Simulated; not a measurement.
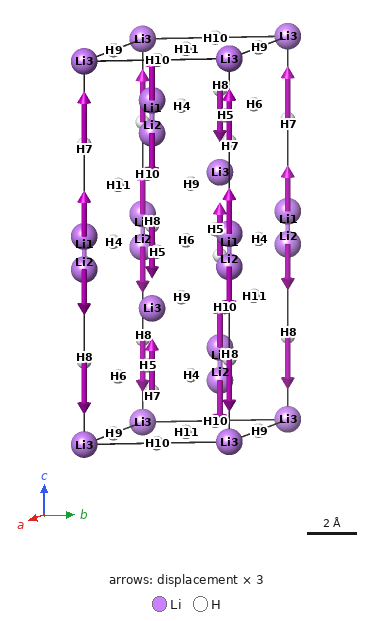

A relaxation of solid Li3H8 (a generated structure, set up in R-3m) (coarse preliminary run). The starting structure is drawn; purple arrows show the displacements (the part carried along by the change of the cell is left out), 3 times their true length.

A ball-and-stick model of the conventional cell (3 times the calculation's cell), seen slightly off an axis. Lengths and directions refer to the drawn axes.

The calculation used DFT PBE, scalar-relativistic, plane waves, PAW. (plane-wave cutoff 420 eV; k-point mesh 6 × 6 × 6; occupations gaussian; smearing width 0.1 eV; no spin polarisation; cell and atoms relaxed; force threshold 0.04 eV/Å; at most 70 steps)

Question: What did the optimiser do to the structure, and how much energy did it gain?

Answer: After 7 accepted moves (8 points after the start) the energy has fallen by 993 meV per atom. The largest force component goes from 6.9 to 0.033 eV/Å. Pressure: −7.53 GPa at the start and −0.18 GPa at the end. At 1 point the geometry stayed and the basis and grid were re-selected for the new cell (energy shift of 1.4 meV per atom at most each time). The largest moves relative to the cell, 0.75 Å, are those of H7 and H8. H7 goes along +c. By element the largest moves are H 0.75 Å, Li 0.64 Å. Cell: a = b 6.052 → 4.212 Å (−30.4 %), c 16.108 → 15.162 Å (−5.9 %). Volume −54.4 %. Among the contacts that change: Li1–Li2 1.394 → 2.602 Å, Li3–H10 3.026 → 2.106 Å, Li1–H10 2.646 → 1.727 Å. New near contacts form: Li1–H10 (2.65 → 1.73 Å), Li1–H11 (2.65 → 1.73 Å), Li1–H9 (2.65 → 1.73 Å), Li2–H10 (2.65 → 1.73 Å). Near contacts open: Li1–Li2 (1.39 → 2.60 Å). The space group stays R-3m (No. 166). Cost: 48 s on 1 thread of Intel(R) Xeon(R) Processor @ 2.70GHz, on a shared host, peak memory 0.45 GiB.
